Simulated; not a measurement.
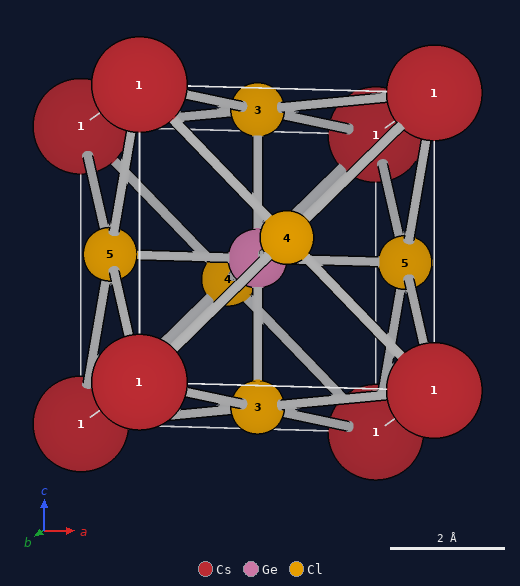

The starting point is solid CsGeCl₃ (built on the cubic perovskite type) at its r2SCAN-relaxed geometry. The picture is a ball-and-stick view of the cell of the calculation, seen from a free direction.

The calculation used an electronic-structure code, DFT, HSE06, plane waves, PAW. Set-up: plane-wave cutoff 420 eV; k-point mesh 4 × 4 × 4; occupations fixed; no spin polarisation.

The variant: All lengths are scaled by +2.0 % (volume +6.1 %). The atoms were relaxed with r2SCAN under that strain, and this is a single point on that geometry.

**Predict the response.**

The energy rises by 3.9 meV per atom. Pressure: 0.5 GPa before, −1.1 GPa after. All forces vanish by symmetry. The band gap: 1.48 eV before, 1.80 eV after. Some distances before and after: Cl–Cs 3.739 → 3.814 Å, Cl–Ge 2.644 → 2.697 Å. The space group stays Pm-3m (No. 221).

Drawn alike, the variant:

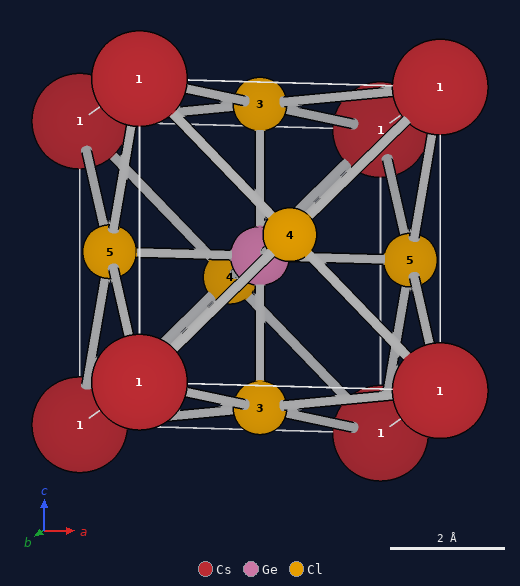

Cost: of two timed runs behind this (HSE06 single point; inputs of 5 atoms), the shorter needed 81 s of wall time and the longer 88 s, on 2 threads (processor not recorded). The program was a development build.
